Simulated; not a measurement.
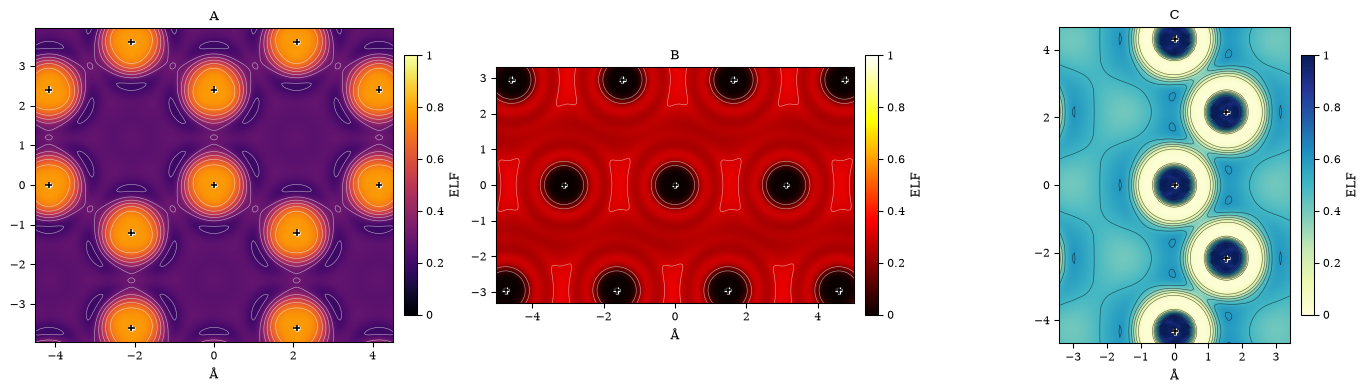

The electron localisation function of 3 systems, each on a plane through atoms (crosses mark nuclei in the plane).

Computed with DFT, PBEsol, plane waves (420 eV) with PAW, scalar-relativistic.

System 1: Li, the (011) plane of the conventional cell. Space group Fd-3m; set up as Li, diamond; a generated structure, not necessarily the stable one; changed on purpose from its base cell (volume × 1.12).

```cif
data_structure
_symmetry_space_group_name_H-M 'P 1'
_symmetry_Int_Tables_number 1
_cell_length_a 6.1222
_cell_length_b 6.1222
_cell_length_c 6.1222
_cell_angle_alpha 90.000
_cell_angle_beta 90.000
_cell_angle_gamma 90.000
_cell_volume 229.47
loop_
_atom_site_label
_atom_site_type_symbol
_atom_site_fract_x
_atom_site_fract_y
_atom_site_fract_z
_atom_site_occupancy
Li1 Li 0.75000 0.25000 0.25000 1
Li2 Li 0.25000 0.75000 0.25000 1
Li3 Li 0.25000 0.25000 0.75000 1
Li4 Li 0.75000 0.75000 0.75000 1
Li5 Li 0.50000 0.00000 0.00000 1
Li6 Li 0.00000 0.50000 0.00000 1
Li7 Li 0.00000 0.00000 0.50000 1
Li8 Li 0.50000 0.50000 0.50000 1
```

System 2: In, the (010) plane of the conventional cell. Space group C2/c; set up as In, beta-Sn type; a generated structure, not necessarily the stable one; changed on purpose from its base cell (volume × 0.96); computed pressure about 2 GPa in this cell.

```
CELL_PARAMETERS angstrom
0.02565 0.02565 -3.11180
-7.56607 7.56607 0.00000
2.07591 2.07591 1.50893
ATOMIC_POSITIONS crystal
In 0.50000 0.87432 0.75000
In 0.00000 0.37432 0.75000
In 0.50000 0.12568 0.25000
In 0.00000 0.62568 0.25000
```

System 3: Rh, the (001) plane of the conventional cell. Space group P6/mmm; set up as Rh, omega (AlB2-type); a generated structure, not necessarily the stable one; changed on purpose from its base cell (volume × 0.92); computed pressure about 28 GPa in this cell; computed without spin polarisation.

```
Rh
1.0
     4.16413    0.00000    0.00000
    -2.08206    3.60624    0.00000
     0.00000    0.00000    2.55368
Rh
3
Direct
  0.00000 0.00000 0.00000
  0.33333 0.66667 0.50000
  0.66667 0.33333 0.50000
```

### Which map belongs to which system?

Panel A is system 3, Rh: the plane holds Rh. Rh–Rh (2.40 Å): the ELF is about 0.30 at the midpoint (no localised pair shows between them). Panel B is system 2, In: the plane holds In. In–In (3.11 Å): the ELF is about 0.35 at the midpoint (no localised pair shows between them). Panel C is system 1, Li: the plane holds Li. Li–Li (2.65 Å): the ELF is about 0.35 at the midpoint.

Time and hardware: 3 timed runs behind this (PBEsol equation of state; inputs of 2 to 3 atoms) needed 0.48 to 8.3 s of wall time each, on 2 threads (processor not recorded). The program was a development build.
